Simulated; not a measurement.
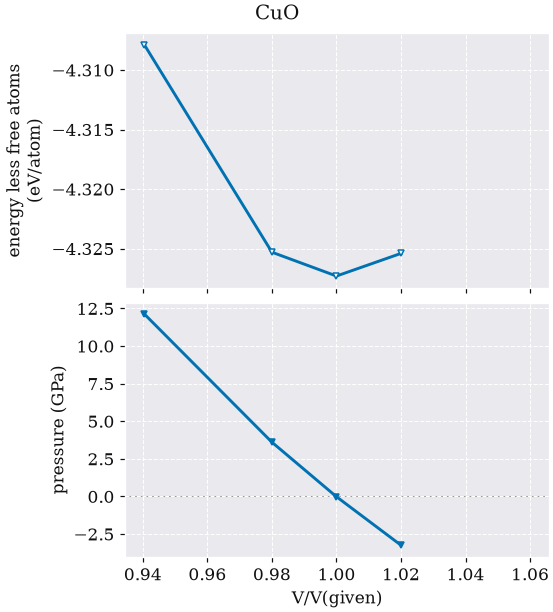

The plot gives the computed energy less free atoms and pressure against V/V(given) for CuO, space group Pm-3m (No. 221) (cell built by us, not taken from a database).

Cell as given: a = 2.637 Å, b = 2.637 Å, c = 2.637 Å, α = 90.00°, β = 90.00°, γ = 90.00°; 2 atoms.

Calculation: periodic Kohn-Sham DFT of a crystal at fixed atoms, scaled to the stated factor times the given cell; pressure positive in compression, energy less spherical unpolarised free atoms. Level: PBE.

- method: all-electron LAPW
- relativity: scalar
- k mesh: 12×12×12
- occupations: Fermi–Dirac
- smearing width: 0.08 eV
- basis error target: 0.25 (meV/atom)
- nucleus: Gaussian

V(given) is 9.17 Å³/atom.

The point at V/V(given) 1.060 is left out of the plot. What does the calculation give there?

```json
{"V/V(given)": "1.060", "energy less free atoms (eV/atom)": "-4.3115", "pressure (GPa)": "-8.7"}
```

Time and hardware: 5 timed runs behind this (inputs of 2 atoms) took 15 to 21 s of wall time each (median 17 s), on one thread of Arm Neoverse V2. The hosts were shared, so the times are rough. The program was a development build.
